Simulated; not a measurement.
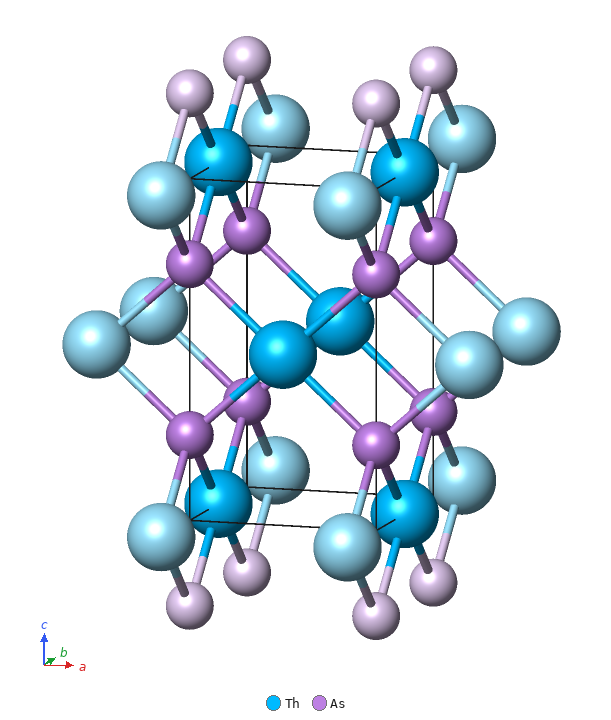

We look at a ball-and-stick model of the crystal slightly off an axis. The conventional unit cell is outlined; an atom on or near a face, edge or corner is repeated at each equivalent position. Outside the box, the atoms bonded to those within are drawn, in fainter colours.

ThAs, space group P4_2/mmc (No. 131), a = 4.310 Å, b = 4.310 Å, c = 7.677 Å, α = 90.00°, β = 90.00°, γ = 90.00°. Provenance: a structure type filled with these elements by a generator (whether the compound takes this form wasn't checked). Earlier steps of the study may have refined or changed the cell and positions. A calculation with the program used it as input.

This one geometry was computed with an electronic-structure code (DFT, plane waves, PAW) at five levels of theory: PBE with spin-orbit coupling, LDA, PBE, PBEsol and r2SCAN.

Question: Which level gives the highest pressure at this volume, and what does that say about its equilibrium volume?

Answer: Highest: PBE with spin-orbit coupling (-0.2 GPa), PBE (0.0 GPa) and r2SCAN (0.1 GPa), which points to the largest equilibrium volume. Lowest, with the smallest volume: LDA (-3.4 GPa). Levels within 0.5 GPa of each other can't be told apart.

Question: How does the band gap change with the level of theory?

Answer: All levels give a metal.

Question: Collect the results in a table.

Answer:
| level | cutoff (eV) | k-mesh of the run's cell | gap (eV) | pressure (GPa) |
| --- | --- | --- | --- | --- |
| PBE with spin-orbit coupling | 420 | 8×8×6 | metal | -0.2 |
| LDA | 420 | 8×8×6 | metal | -3.4 |
| PBE | 420 | 8×8×6 | metal | 0.0 |
| PBEsol | 420 | 8×8×6 | metal | -2.3 |
| r2SCAN | 500 | 8×8×6 | metal | 0.1 |

Gaps are taken on the k-mesh or band path of each run.

Wall time of the runs with 4 atoms in the input: LDA single point, 4.3 s; PBEsol single point, 4.5 s; r2SCAN single point, 11 s; PBE single point, 27 s; PBE single point with spin-orbit coupling, 36 s. They ran on 2 threads of AMD EPYC 9R45 (Zen 5). Launch command: `dft run input.yaml --threads 2 --pin off --max-ram 3072MiB --backend cpu --events-out ev --progress --plain --runs-dir out`. Each time covers all that its run computed. The hosts were shared with other jobs. The program was a development build.
